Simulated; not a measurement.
System: InGa3N4, space group Amm2 (No. 38), 8 atoms in the cell.

```
Ga In N
1.0
     3.26334    0.00000    0.00000
     0.00000    3.27403    4.63939
     0.00000   -3.27403    4.63939
Ga In N
3 1 4
Direct
  0.00000 0.99890 0.99890
  0.50000 0.99835 0.50213
  0.50000 0.50213 0.99835
  0.00000 0.49924 0.49924
  0.50000 0.12531 0.12531
  0.00000 0.10356 0.63214
  0.00000 0.63214 0.10356
  0.50000 0.64037 0.64037
```

Computed with an electronic-structure code: DFT, r2SCAN, plane waves, PAW, no spin polarisation, 8×6×6 k mesh, 500 eV cutoff.

What does the calculation give for the electronic structure?

There is a gap; over the k points computed it is 1.17 eV (direct among those points). The upper group of valence states starts about 7.1 eV under the valence-band top, with a gap beneath it; it holds about 24 electrons a cell.

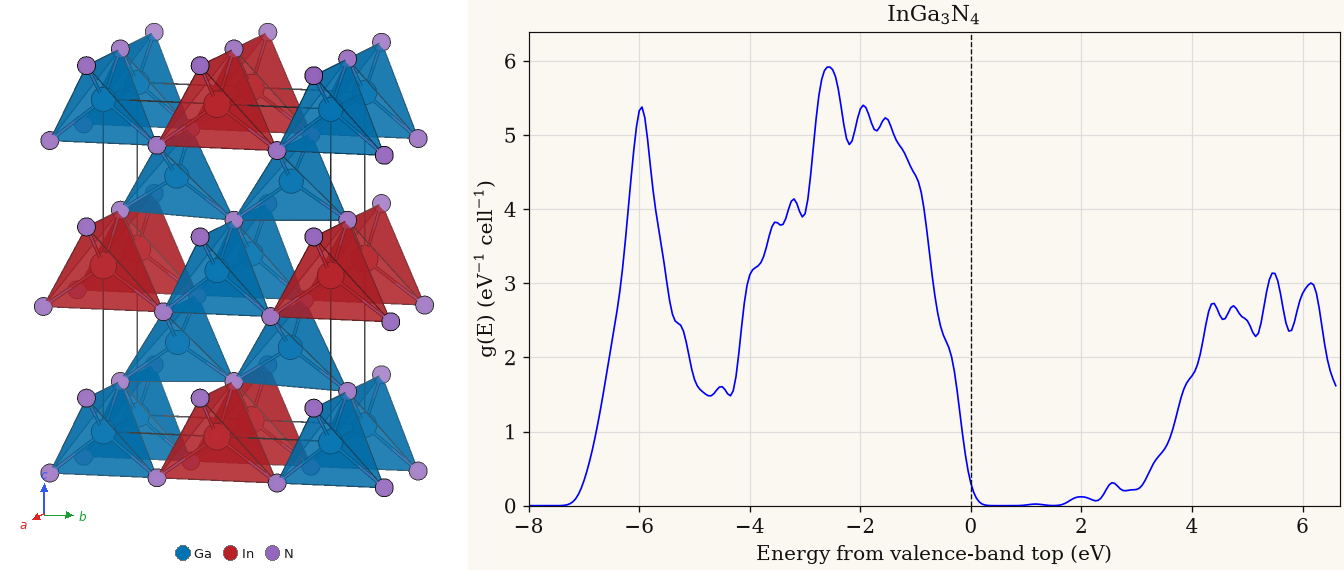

Density of states, beside the structure. Energies are counted from the top of the valence band. The curve is built from the levels of the k mesh with Gaussians 0.3 eV wide, which also blur the band edges.

Time and hardware: the r2SCAN single point behind this (8 atoms in its input) took 17 s (wall time) on 4 threads of Arm Neoverse V2, with a peak memory of 0.7 GiB. The host was shared, so the time is rough. The program was a development build.
